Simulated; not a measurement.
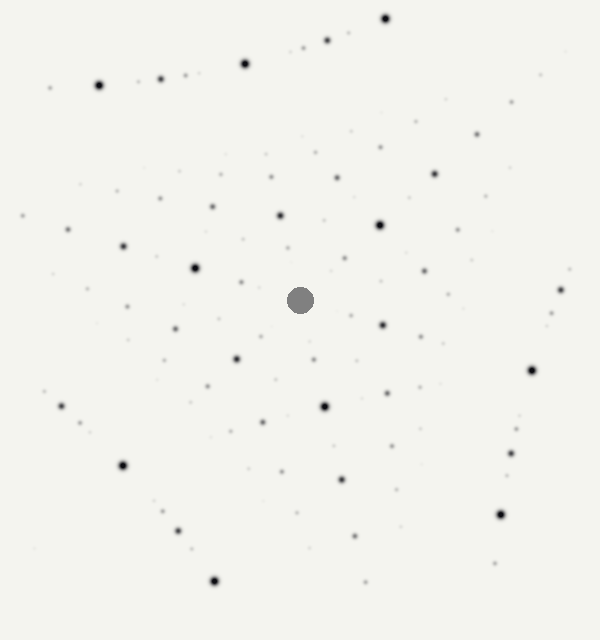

Simulated back-reflection Laue pattern (white X-rays, 0.45 to 2.2 Å, flat plate covering ±45° about the beam, kinematic intensities, seen from the source).

Question: What symmetry does the pattern show?

Answer: 3m: a threefold axis with three mirror lines.

The crystal is Mn, space group Im-3m (No. 229), a = 2.900 Å. Structure: the input geometry of an electronic-structure calculation (not necessarily at equilibrium); the starting structure was generated, so it need not be a known form of this composition.

Question: Which direction points towards the source?

Answer: [111] or one equivalent to it by a rotation of the Laue group. In Laue class m-3m no other family of directions with a member of indices 0 and ±1 has this symmetry.

The PBE single point behind this took 7.6 s on 2 threads (processor not recorded). The program was a development build.
